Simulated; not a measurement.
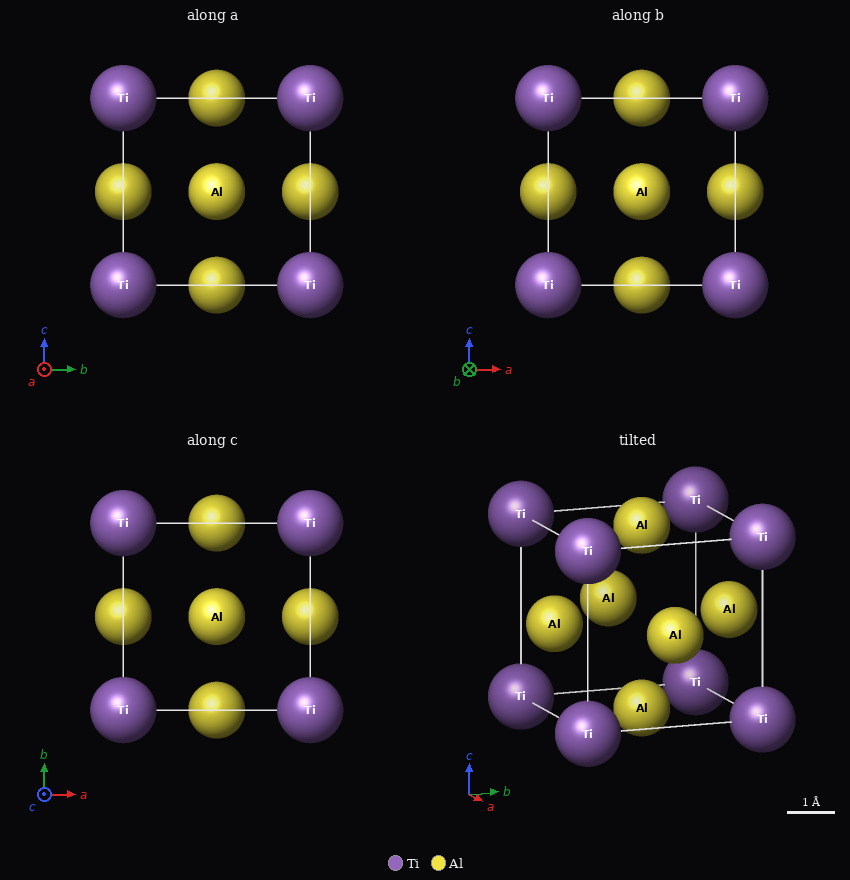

The crystal in a spheres-only representation, seen along the a axis, along the b axis, along the c axis and slightly off an axis. Lines trace the edges of the conventional unit cell.

Lattice parameters: a = 3.980 Å, b = 3.980 Å, c = 3.980 Å, α = 90.00°, β = 90.00°, γ = 90.00°.

Question: Record the structure as a table of Wyckoff sites.

Answer: Space group Pm-3m (No. 221).
```csv
atom,site,x,y,z
Ti,1a,0.0000,0.0000,0.0000
Al,3c,0.5000,0.5000,0.0000
```

The model was built from a structure type filled with these elements by a generator (whether the compound takes this form wasn't checked). This is the structure after a relaxation with DFT PBE, scalar-relativistic, plane waves, PAW.

Time and hardware: the PBE cell relaxation behind this (4 atoms in its input) took 19 s (wall time) on one thread of AMD EPYC 9R45 (Zen 5), with a peak memory of 0.51 GiB. The host was shared, and the program was a development build.
